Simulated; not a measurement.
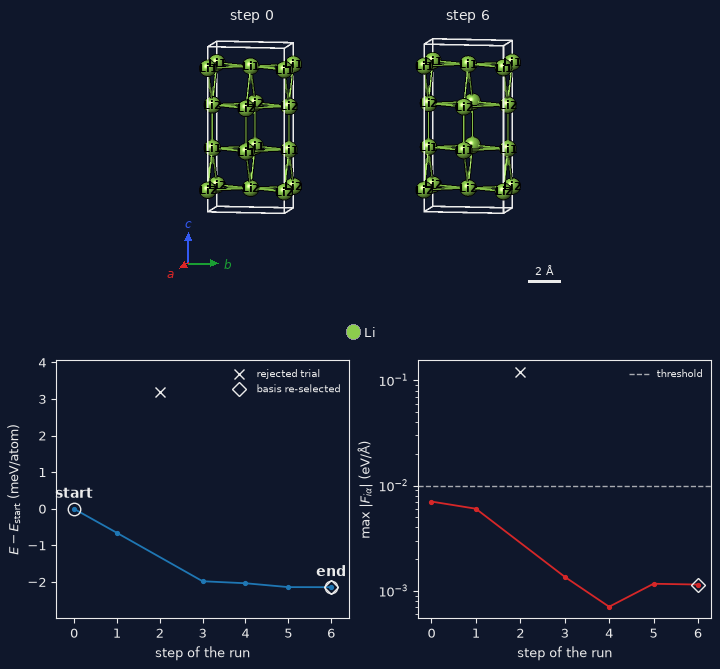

First and last geometry of a relaxation of solid Li (built on the black phosphorus_64 type), with the history of the run. The picture is a ball-and-stick view of the conventional cell (4 times the calculation's cell), seen slightly off an axis. Lengths and directions refer to the drawn axes.

Case: black phosphorus type (Cmce, No. 64).

The calculation used DFT PBEsol, scalar-relativistic, plane waves, PAW.

The input:
```yaml
crystal:
  lattice:
    - [0.0, 2.4372634906, 5.2083169392]
    - [1.5806740567, 0.0, 5.2083169392]
    - [1.5806740567, 2.4372634906, 0.0]
  atoms:
    - { symbol: Li, position: [0.8690653627, 0.8690653627, 0.1309346373] }
    - { symbol: Li, position: [0.1309346373, 0.1309346373, 0.8690653627] }
basis:
  ecutwfc: 420
kpoints:
  mp_grid: { grid: [22, 22, 22] }
hamiltonian:
  xc: pbesol
scf:
  occupations: { method: gaussian, width: 0.1 }
output:
  forces: true
  stress: true
  eigenvalues: true
relax:
  adjacent_minimum: "off"
  f_tol: 0.01
  max_steps: 80
  cell: { stress_tol: 0.05 }
```

Question: Did the run converge, and what did it change?

Answer: It converged. The largest moves relative to the cell, 0.009 Å, are those of Li1 and Li2. Li2 goes along −c. Cell: a 3.161 → 3.044 Å (−3.7 %), b 4.875 → 5.053 Å (+3.7 %), c 10.417 → 10.564 Å (+1.4 %). Volume +1.2 %. Some distances before and after: Li1–Li1 3.161 → 3.044 Å, Li1–Li1 (another image) 2.905 → 2.950 Å, Li1–Li2 2.728 → 2.749 Å, Li1–Li2 (another image) 2.941 → 2.955 Å. The space group stays Fmmm (No. 69). After 4 accepted moves (6 points after the start) the energy has fallen by 2.1 meV per atom. Largest force component: 0.007 eV/Å at the start, 0.0011 eV/Å at the end. The pressure goes from 0.18 to −0.01 GPa. The line search rejected the trial step at point 2 of the run, counted from 0. The SCF was repeated once at an unchanged geometry on a basis and grid sized afresh for the cell, which shifted the energy by less than 0.05 meV per atom at most. The run took of the order of 80 core-seconds on a shared host.

```csv
step,"E − E(0), meV/atom","largest force component, eV/Å","pressure, GPa","volume, Å³/atom",note
0,0.00,0.0070,0.18,20.065,
1,-0.65,0.0060,0.08,20.204,
2,3.20,0.1199,-0.26,20.975,rejected
3,-1.98,0.0014,0.04,20.243,
4,-2.03,0.0007,0.01,20.286,
5,-2.14,0.0012,-0.01,20.315,
6,-2.14,0.0011,-0.01,20.315,"same geometry, new basis"
```
